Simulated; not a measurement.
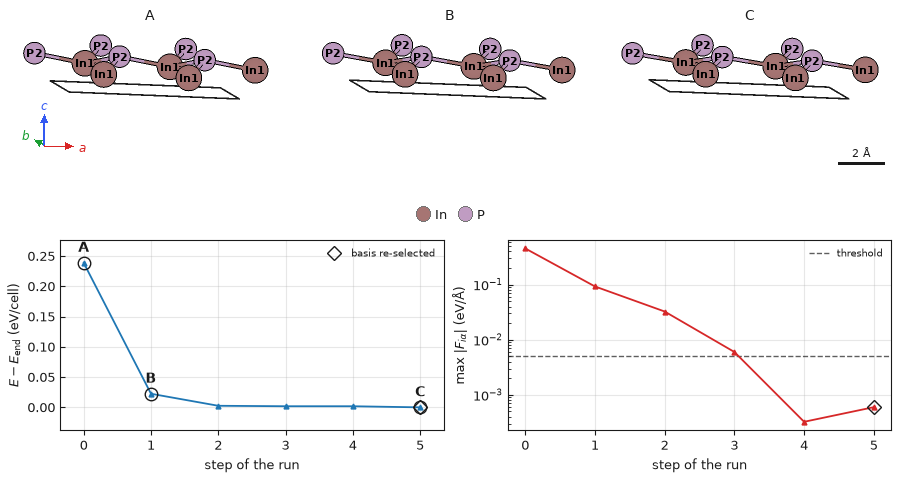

Frames of a relaxation of a slab of composition InP, marked on the history of the run. A ball-and-stick model of the 2 × 1 repeat of the cell, outlined in the plane, without the vacuum, seen slightly off an axis.

Level of theory: DFT PBEsol, scalar-relativistic, plane waves, PAW. Settings: plane-wave cutoff 420 eV; k-point mesh 12 × 12 × 1; occupations gaussian; smearing width 0.02 eV; no spin polarisation; cell and atoms relaxed; force threshold 0.005 eV/Å; at most 80 steps.

What happens along the run?

The largest moves relative to the cell and the layer's centre, 0.021 Å, are those of In1 and P2. In1 goes along the normal (+c). Largest moves by element: In 0.021 Å, P 0.021 Å. In the plane the drawn cell goes a 7.909 → 8.345 Å (+5.5 %), b 3.955 → 4.173 Å (+5.5 %). Near-neighbour distances that change, for instance: In1–P2 2.341 → 2.455 Å. The energy falls by 0.239 eV per cell of the calculation in 4 accepted moves (5 points after the start). Largest force component: 0.45 eV/Å at the start, 0.0006 eV/Å at the end. At 1 point the geometry stayed and the basis and grid were re-selected for the new cell (energy shift of 1.8 meV per cell of the calculation at most each time). The program noted that it reset the height of the cell. Cost: 24 s on 4 threads of Intel(R) Xeon(R) Platinum 8259CL CPU @ 2.50GHz (Skylake/Cascade Lake) (shared host), peak memory 0.72 GiB. Energy changes below include the shifts from bases selected anew. From step 0 to 1: energy −0.216 eV per cell of the calculation. From step 1 to 5: energy −22.5 meV per cell of the calculation.
